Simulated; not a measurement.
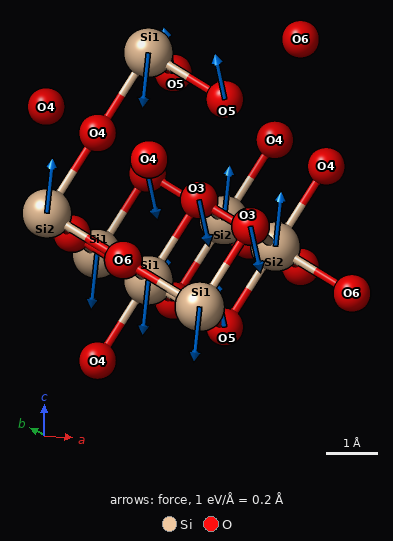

Starting geometry of crystalline SiO2 (a generated structure, set up in C2/m) (coarse preliminary run) with the computed forces as blue arrows. A ball-and-stick model of the atoms within 4.2 Å of the atom that moves most (axes of the conventional cell (2 times the calculation's cell)), seen slightly off an axis. Lengths and directions refer to the drawn axes.

All numbers below come from DFT PBE, scalar-relativistic, plane waves, PAW.

The input:
```yaml
crystal:
  lattice:
    - [4.44809885, -1.34115226, 0.0]
    - [4.44809885, 1.34115226, 0.0]
    - [-0.80874524, 0.0, 4.57495397]
  atoms:
    - { symbol: Si, position: [0.625, 0.625, 0.875] }
    - { symbol: Si, position: [0.375, 0.375, 0.125] }
    - { symbol: O, position: [0.75, 0.75, 0.25] }
    - { symbol: O, position: [0.5, 0.5, 0.5] }
    - { symbol: O, position: [0.25, 0.25, 0.75] }
    - { symbol: O, position: [0.0, 0.0, 0.0] }
basis:
  ecutwfc: 420
kpoints:
  mp_grid: { grid: [6, 6, 4] }
hamiltonian:
  xc: pbe
scf:
  occupations: { method: gaussian, width: 0.1 }
  lower_state_search: "off"
output:
  forces: true
  stress: true
  eigenvalues: true
relax:
  adjacent_minimum: "off"
  f_tol: 0.04
  max_steps: 70
  cell: { stress_tol: 0.4 }
```

Run as
```bash
dft run input.yaml --threads 1 --pin off --max-ram 2560MiB --backend cpu --events-out ev --progress --plain --runs-dir out
```

What follows when this structure is relaxed?

Answer. It isn't relaxed: the largest force vector, on Si atoms, is 5.82 eV/Å. The atoms end up moving mostly along the starting forces (cosine between the two patterns 0.96). Over 7 accepted moves (9 points after the start) the energy falls by 534 meV per atom. Largest force component: 5.8 eV/Å at the start, 0.0025 eV/Å at the end. The pressure goes from −20.24 to 0.03 GPa. At 2 points the geometry stayed and the basis and grid were re-selected for the new cell (energy shift of 0.1 meV per atom at most each time). The largest moves relative to the cell, 0.23 Å, are those of O3 and O5. O3 goes along [1 0 −3]. By element the largest moves are O 0.23 Å, Si 0.18 Å. Cell: a 8.896 → 8.799 Å (−1.1 %), b 2.682 → 2.729 Å (+1.7 %), c 4.646 → 4.566 Å (−1.7 %), β 100.0° → 104.4°. Volume −2.7 %. Among the contacts that change: Si1–O4 1.897 → 1.622 Å, Si1–O5 1.897 → 1.755 Å, Si1–O6 1.897 → 1.987 Å, Si1–O3 1.897 → 1.871 Å. Among the angles between lasting bonds that change: O5–Si1–O6 180.0° → 164.5°, O5–Si1–O5 90.0° → 102.1°, Si1–O5–Si1 90.0° → 102.1°. The space group stays C2/m (No. 12). Cost: 29 s on 1 thread of Intel(R) Xeon(R) Platinum 8488C (Sapphire Rapids) (shared host), peak memory 0.42 GiB.
